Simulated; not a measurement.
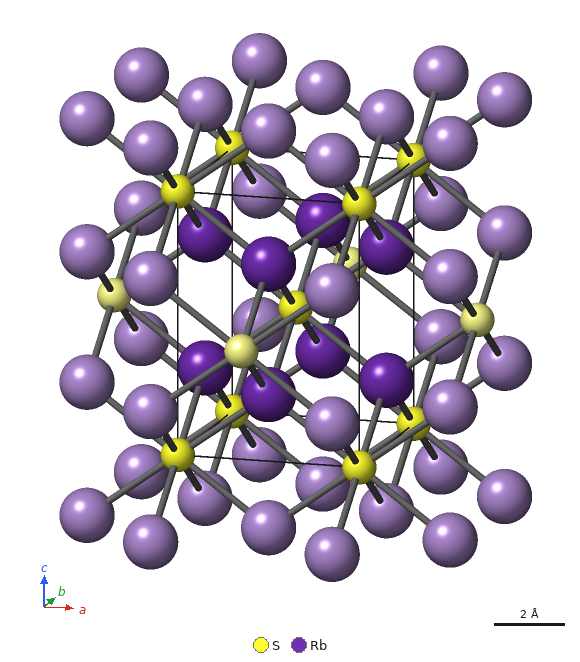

Shown here is a ball-and-stick view of the crystal, taken slightly off an axis. One conventional unit cell is framed, with atoms on its boundary repeated. Bonded atoms from the next cells complete the picture, in fainter colours.

Rb₂S, space group Immm (No. 71), a = 5.420 Å, b = 5.567 Å, c = 7.769 Å, α = 90.00°, β = 90.00°, γ = 90.00°. The cell started as a structure type filled with these elements by a generator (whether the compound takes this form wasn't checked). The cell was then strained or its atoms displaced on purpose. An electronic-structure calculation with the program was run on it.

This one geometry was computed with an electronic-structure code (DFT, plane waves, PAW) at three levels of theory: PBE, r2SCAN and HSE06. It was relaxed with r2SCAN and then strained.

How does the band gap change with the level of theory?

PBE: a gap of 2.00 eV, indirect; r2SCAN: a gap of 2.35 eV, indirect; HSE06: a gap of 2.91 eV, indirect.

Collect the results in a table.

| level | cutoff (eV) | k-mesh of the run's cell | gap (eV) | pressure (GPa) |
| --- | --- | --- | --- | --- |
| PBE | 420 | 6×6×6 | 2.00 | 0.4 |
| r2SCAN | 500 | 6×6×6 | 2.35 | 0.0 |
| HSE06 | 420 | 4×4×4 | 2.91 | 0.1 |

Gaps are taken on the k-mesh or band path of each run.

Wall-clock times with 3 atoms in the input: PBE single point, 3.3 s; r2SCAN single point, 7.5 s; HSE06 single point, 55 s. They ran on 4 threads of Arm Neoverse N1. Launch command: `dft run input.yaml --threads 4 --pin off --max-ram 3686MiB --backend cpu --events-out ev --progress --plain --runs-dir out`. This isn't a like-for-like benchmark. The hosts were shared, so the times are rough. The program was a development build.
